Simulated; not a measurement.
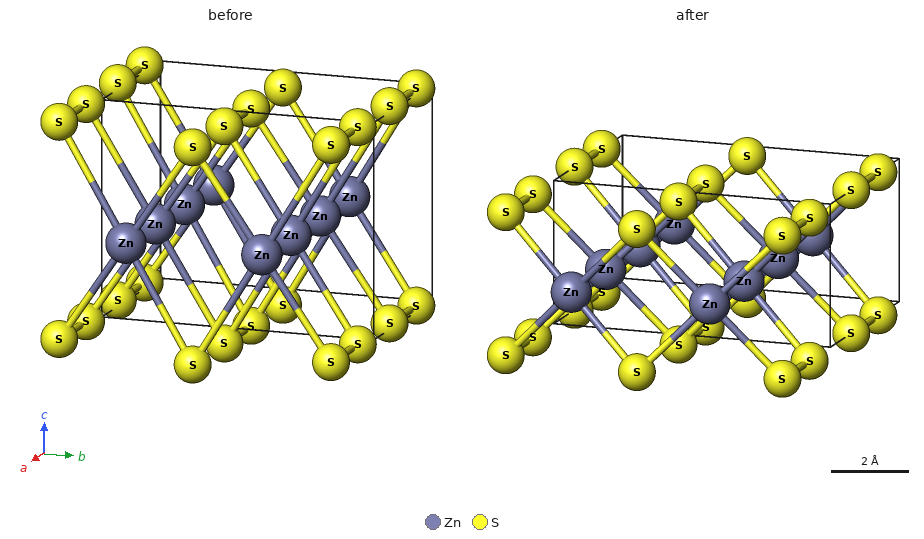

The structure of a crystal of ZnS (a generated structure, set up in Pmmn) (coarse preliminary run) before (left) and after (right) a relaxation, at one scale.

A ball-and-stick model of the cell of the calculation, repeated 2 × 1 × 1 with one cell outlined, seen slightly off an axis.

Theory: DFT PBE, scalar-relativistic, plane waves, PAW. Settings: plane-wave cutoff 420 eV; k-point mesh 4 × 2 × 4; occupations gaussian; smearing width 0.1 eV; no spin polarisation; cell and atoms relaxed; force threshold 0.04 eV/Å; at most 70 steps.

Q: What changed between the two?

A: The largest moves relative to the cell, 0.20 Å, are those of S atoms. Zn stays in place. The volume changes by −21.2 %, with a 4.514 → 5.301 Å (+17.4 %), b 7.504 → 7.641 Å (+1.8 %), c 5.813 → 3.828 Å (−34.1 %). Some distances before and after: S–Zn 3.600 → 2.721 Å, S–S 2.448 → 3.209 Å, S–Zn 3.323 → 2.716 Å, Zn–Zn 2.257 → 2.651 Å. The space group (tolerance 0.01 Å) goes from Pmmn (No. 59) to Cmmm (No. 65). After 9 accepted moves (11 points after the start) the energy has fallen by 3.748 eV per cell of the calculation. The largest force component goes from 1.7 to 0.0043 eV/Å. The pressure goes from 1.63 to −0.04 GPa. At 2 points the geometry stayed and the basis and grid were re-selected for the new cell (energy shift of 10.8 meV per cell of the calculation at most each time).

Limits of the set-up: the k-point mesh may be coarse for a cell with partly filled bands.

Time and hardware: the PBE cell relaxation behind this (8 atoms in its input) took 2.2 min on one thread of Intel Xeon at 2.7 GHz, with a peak memory of 0.51 GiB. Launch command: `dft run input.yaml --threads 1 --pin off --max-ram 2560MiB --backend cpu --events-out ev --progress --plain --runs-dir out`. The host was shared with other jobs. The program was a development build.
